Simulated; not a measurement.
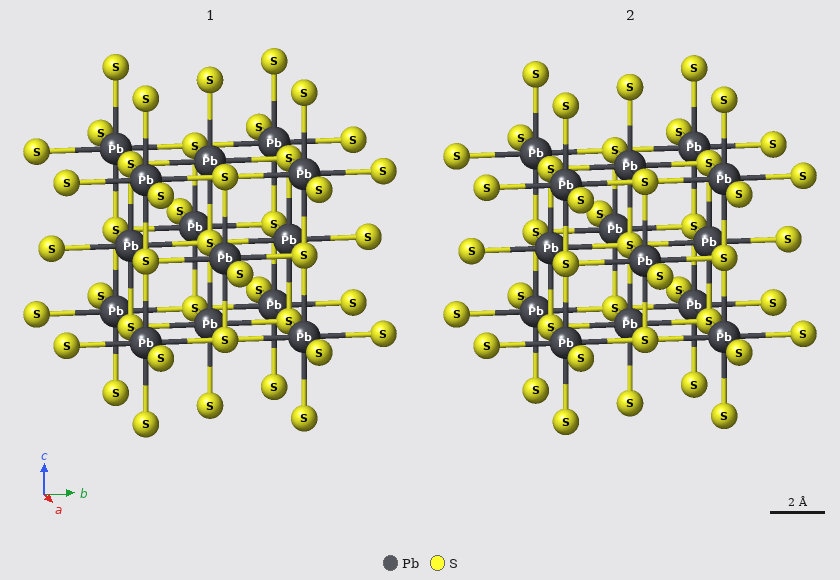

Two geometries of crystalline PbS (built on the rocksalt type) at its r2SCAN-relaxed geometry: one is the relaxed structure, the other was perturbed away from it. The picture is a ball-and-stick view of the conventional cell (4 times the calculation's cell), seen slightly off an axis. Lengths and directions refer to the drawn axes.

Method: DFT, r2SCAN, plane waves, PAW. Settings: plane-wave cutoff 500 eV; k-point mesh 8 × 8 × 8; occupations fixed; no spin polarisation.

Which one is perturbed?

Structure 1 is the perturbed one. The cell is strained by +3.0 % along c and none across it (volume +3.0 %). The atoms were relaxed with r2SCAN under that strain, and this is a single point on that geometry. Energy change: +9.1 meV per atom. The pressure goes from 0.0 to −1.5 GPa. The principal stresses (compression positive) are −3.4 GPa along c and −0.5 GPa across it. All forces vanish by symmetry. The band gap goes from 0.69 to 0.77 eV. Among the bonded contacts that change: Pb–S 2.987 → 2.987 to 3.077 Å. The space group (tolerance 0.01 Å) goes from Fm-3m (No. 225) to I4/mmm (No. 139).

Of two timed runs behind this (r2SCAN single point; inputs of 2 atoms), the shorter needed 5.3 s of wall time and the longer 7.6 s, on 2 threads (processor not recorded). The program was a development build.
